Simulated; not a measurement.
# Density-of-states calculation, with input and output: CoO (part 1 of 2)

CoO (4 atoms in the cell), computed with DFT PBE, spin-orbit coupling, plane waves, PAW.

The structure was built on a prototype by a generator; it need not be a known phase.

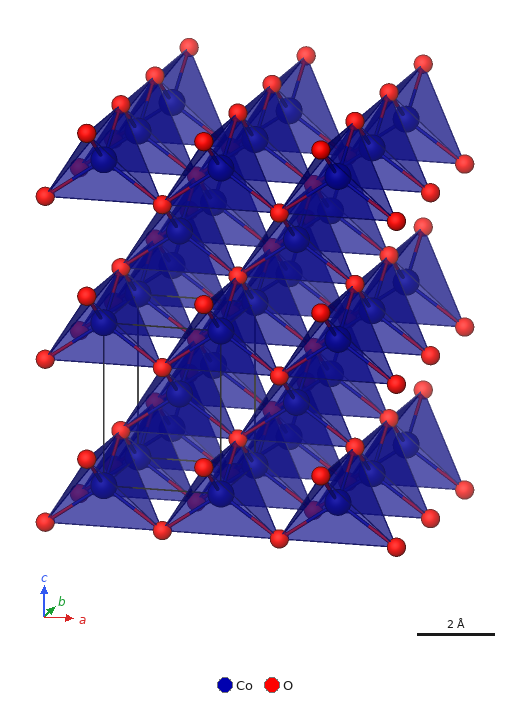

**Figure 1.** The structure (polyhedral view of the cell of the calculation, set on other vectors, repeated 2 × 2 × 2, seen slightly off an axis; polyhedra are completed across the faces of the cell). An atom can appear more than once, as a periodic image.

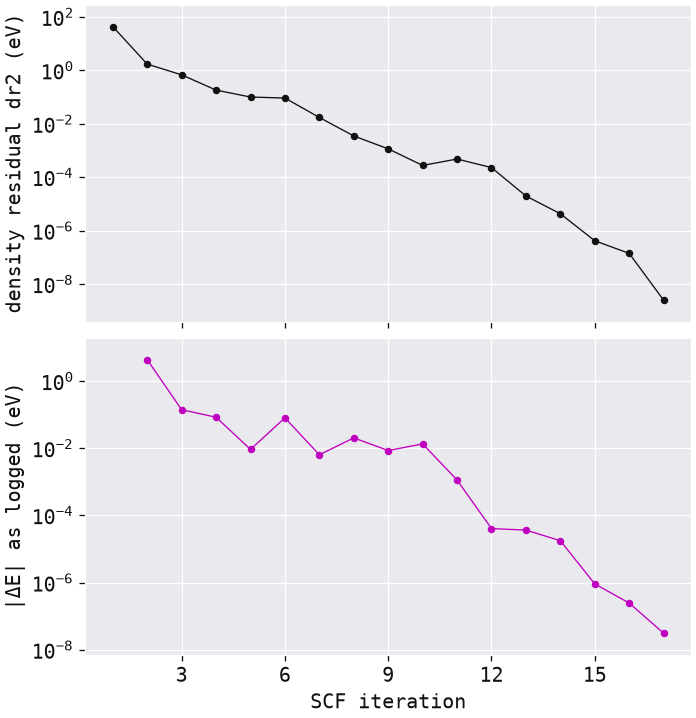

**Figure 2.** Convergence of the self-consistent field: density residual dr2 and size of the energy change against the SCF iteration. The residual falls almost steadily, with no more than small rises.

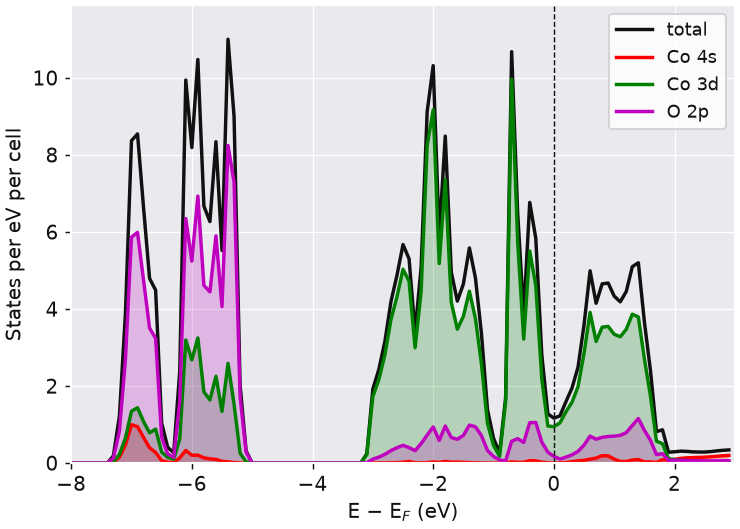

**Figure 3.** Density of states (projected on Löwdin-orthogonalised atomic shells), with energies from the Fermi level. There are states at the Fermi level: a metal at this level of theory.

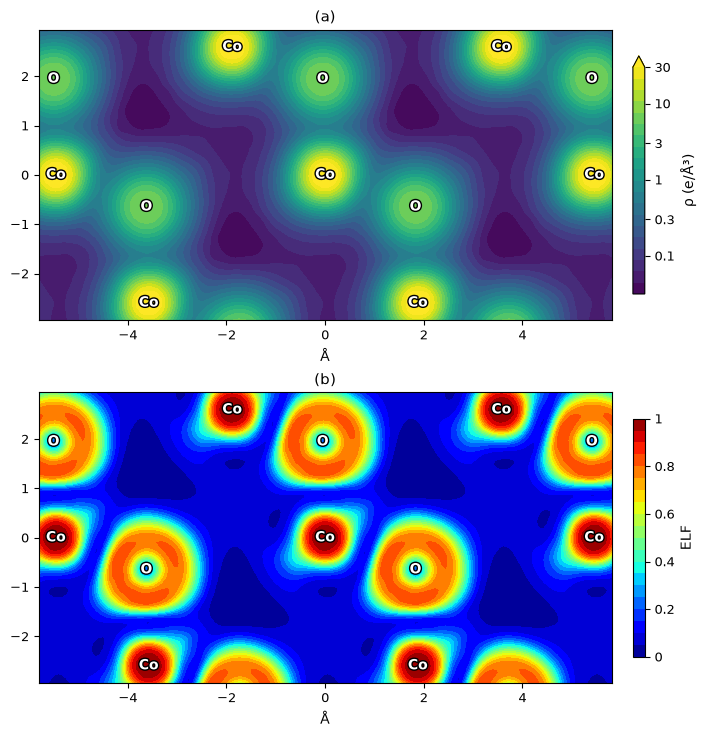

**Figure 4.** (a) valence pseudo-density; (b) electron localisation function on the (111) plane of the calculation cell. The section cuts through Co and O sites. Co–O (1.95 Å): the density is about 0.67 e/Å³ at the midpoint; the ELF is about 0.15 at the midpoint (a polar contact without a shared pair, in a metal). Away from the nuclei the density in this plane falls to 0.03 e/Å³ at its lowest. The strong features right at Co lie inside the PAW spheres (semicore, d or f shells) and say nothing about bonding. The plotted fields are those of the smooth pseudo-waves, so they aren't physical inside the PAW spheres.

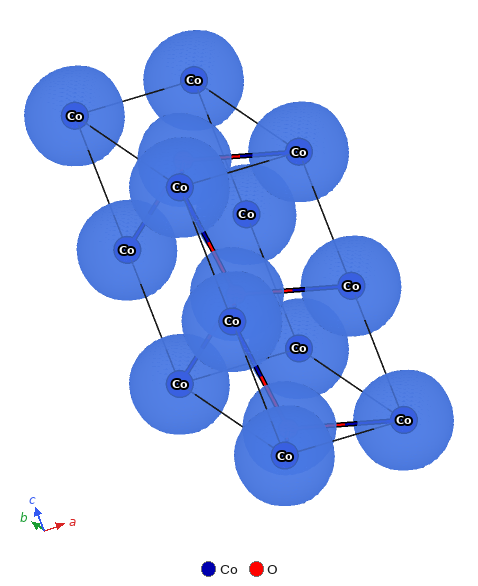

**Figure 5.** Isosurface of the valence charge density (pseudo) at 1 e/Å³ (blue), seen slightly off an axis. Sticks mark near contacts. The outline is the calculation cell. At this value the density breaks into separate islands; it holds about 80 % of the electrons treated as valence (semicore included). It is pinched off along the Co–O (1.95 Å) contacts. On the grid the lowest density along these lines, outside the cores, is 0.67 e/Å³ (Co–O, 1.95 Å).

These pictures come from the run below.

Input file
```yaml
crystal:
  lattice:
    - [0.0, 2.2656800383, 2.2656800383]
    - [4.4162763442, 2.2656800383, 2.2656800383]
    - [4.4162763442, 4.5313600767, -1.0e-10]
  atoms:
    - { symbol: Co, position: [0.0, 0.0, 0.0], spin: 3.0, spin_axis: [0.0, 0.0, 1.0] }
    - { symbol: O, position: [0.2500006561, 0.2499993439, 0.0] }
    - { symbol: Co, position: [0.0, 0.0, 0.5], spin: 3.0, spin_axis: [0.0, 0.0, -1.0] }
    - { symbol: O, position: [0.2499993439, 0.2500006561, 0.5] }
basis:
  ecutwfc: 420
  ecutrho_ratio: 4
kpoints:
  mp_grid: { grid: [12, 12, 6] }
hamiltonian:
  xc: pbe
scf:
  occupations: { method: gaussian, width: 0.05 }
output:
  forces: true
  stress: true
  eigenvalues: true
  populations: true
  dos: { projected: true, de: 0.02 }
  write_density: true
  write_potential: true
  elf: true
  volumetric_format: npy
magnetization:
  noncollinear: true
  spin_orbit: true
```

Run as:
```bash
dft run input.yaml --threads 2 --pin off --max-ram 2662MiB --backend cpu --events-out ev --progress --plain --runs-dir out
```

The program's output
```
Warning: the atoms were moved onto the symmetric positions of the space group found under crystal.symmetry.tolerance 1.0e-5 (fractional; no operation is sought that the atoms, as they stand in a round, miss by more than twice it, and no atom is moved by as much as it), and the run uses the moved positions. Before a round's move an operation carried an atom to 5.80e-6 Å from where it should land, the largest such distance. Atom 1 (counting from 0) moved farthest, by 2.90e-6 Å; the longest move in fractions of the cell, of whichever atom, is 0.09 of the tolerance, in 1 round. To run the atoms as typed, lower crystal.symmetry.tolerance until the operations that they miss are no longer found, or set crystal.symmetry.detect: false (a key that needs symmetry detection or time reversal refuses this as the deck is read). The positions used, in the order of the run's atom list: position: [0.0, 0.0, 0.0]; position: [0.25, 0.25, 0.0]; position: [0.0, 0.0, 0.5]; position: [0.25, 0.25, 0.5]; The lattice was moved too: crystal.lattice keeps the space group found at crystal.symmetry.tolerance 1.0e-5 only nearly: the operation that it misses by the most changes a squared length by the fraction 8.83e-11. The run uses the lattice that is a stretch of the typed one, with no rotation, onto the one that keeps every operation to a double's rounding (on a very oblique basis the stretch itself rounds by more); the deck's lattice vector that moved farthest moved by 1.00e-10 Å. To run the lattice as typed, set crystal.symmetry.detect: false, as for the atoms. crystal.lattice made exact, in Å and degrees: [[-5.02786935476366e-17, 2.26568003835, 2.26568003835], [4.4162763442, 2.2656800383499998, 2.26568003835], [4.4162763442, 4.5313600767, -2.0361654802078169e-16]]. Pasted over the deck's crystal.lattice, beside positions in fractional coordinates, it runs the same cell (given as lengths and angles, that cell in the form's own orientation, a rigid turn of the misfit's size from the one run here, for which a checkpoint.post_process_only pass over this run's state can be refused: where this run relaxes nothing, give such a pass this deck's own crystal.lattice, as typed; behind a relaxation, as crystal.lattice, the state's own cell, identity.cell in its checkpoint.json), and a matrix so pasted ends this notice, except on a very skew basis of the lattice, where the rounding of the pasted numbers themselves can read as a misfit: the cell is then moved again, and that move is told again. The lattice as run is in this notice's lattice.as_run_ang field (Run.prep()["deck_notices"] in Python, the deck_notice line of an events file, deck_notices of dft run --dry-run=json, or deck_notices in record.json in the deck's checkpoint.write directory).
Warning: output.stress: scf.convergence.dr2_threshold = 1e-7 eV (the SCF's general default) is looser than the 4e-10 eV advised for a printed stress (1e-10 eV for each atom of the cell: 4). What an SCF threshold leaves in a stress goes as its square root, and in the free energy as the threshold itself, and one threshold admits the most on a small cell: of the crystals measured, under no hybrid functional and no lock of the moments, on runs that ended without the residual-converged pass, on stresses that held no estimate of that error, the worst erred by over 100 MPa in a component at 1e-7 eV an atom and by under 5 at 1e-10. Set scf.convergence.dr2_threshold to 4e-10 eV or tighter. The threshold is an SCF's pass mark: one that does not reach it within its budget of iterations ends unconverged, or closes short of it on a stop that the run arms, and scf.convergence.dr2_threshold's page says what that costs each kind of run
basis.fft_grid_basis auto: the FFT boxes are laid along the combinations [[1, 0, 0], [-1, 1, 0], [0, -1, 1]] of the cell's own vectors, 3.204, 4.416 and 3.204 Å long. The dense box has 24×30×24 points. Along the cell's own vectors, as sized, it would have 24×40×45, 2.50 times as many. basis.fft_grid_basis: typed keeps the cell's own vectors: state it where this run's energies or levels are differenced outside the engine with another run's, or held beside a run that keeps those vectors. Those combinations have planes normal to reciprocal vector 3, as the cell's own vectors have. Each planar average written beside output.write_density, output.write_potential has a row for each plane of the box: 24. The volumetric files lie along those combinations, not along the cell's own vectors: a cube or XSF file states them, and fields.json those of NumPy files.
Engine: dft, aarch64-unknown-linux-gnu
Pseudopotentials: kind: paw_fr
Pseudopotential: Co, paw_fr, valence charge 17, recommended cutoff 420 eV (normal), Co.paw#standard-fr
Pseudopotential: O, paw_fr, valence charge 6, recommended cutoff 420 eV (normal), O.paw#standard-fr
Functional definition: PBE
  parameter kappa = 0.804
  parameter beta = 0.06672455060314922
  exchange = pbe_x(kappa = kappa, mu = beta*pi^2/3)
  correlation = pbe_c(beta = beta)
Crystal: 4 atoms, lattice volume = 45.340 Å³
Basis set: ecut = 420 eV, 887 PW (Γ), FFT grids on a1, −a1+a2, −a2+a3, exchange–correlation on 48×60×48 points (8 copies of the dense FFT grid, shifted against one another)
Bands: 56, of which v1, the nominal top of the filled ones, is band 46 counted from 1 (45 counted from 0)
Symmetry: 4 space group operations + 4 with time reversal
Magnetic group: BNS 20.37 (UNI 135), of the structure as read, at distance tolerance 3.6e-5 Å
k-points: 154 of 864 (time reversal used)
Projection manifold: j_resolved (fully-relativistic pseudo-atomic orbitals)
Non-local potential: Co, projectors of the file, l = 0: 3, l = 1: 4, l = 2: 6, l = 3: 2
Non-local potential: O, projectors of the file, l = 0: 2, l = 1: 4, l = 2: 2
PAW form: soft (Blöchl's): semilocal exchange-correlation on the pseudo side does not see the compensation charge
PAW one-centre angular grid: Co, 590 points (default); XC on 64 Gauss nodes
PAW one-centre angular grid: O, 110 points (default); XC on 64 Gauss nodes
Initial density: superposition of atomic densities (chi_scale 0.1, normalization cell, long waves kept (reshape's long-wave potential 0.00 eV rms))
Starting moments: Σ|m| = 6 μB on 2 of 4 sites
Initial wavefunctions: pseudopotential atomic-orbital guess
Functional: x = pbe(κ = 0.804, μ = 0.2195149727645171), c = pbe(β = 0.06672455060314922)
```

The PBE single point with spin-orbit coupling behind this (4 atoms in its input) took 97 s on 2 threads of Arm Neoverse V2, with a peak memory of 0.92 GiB. The host was shared, so the time is rough. The program was a development build.
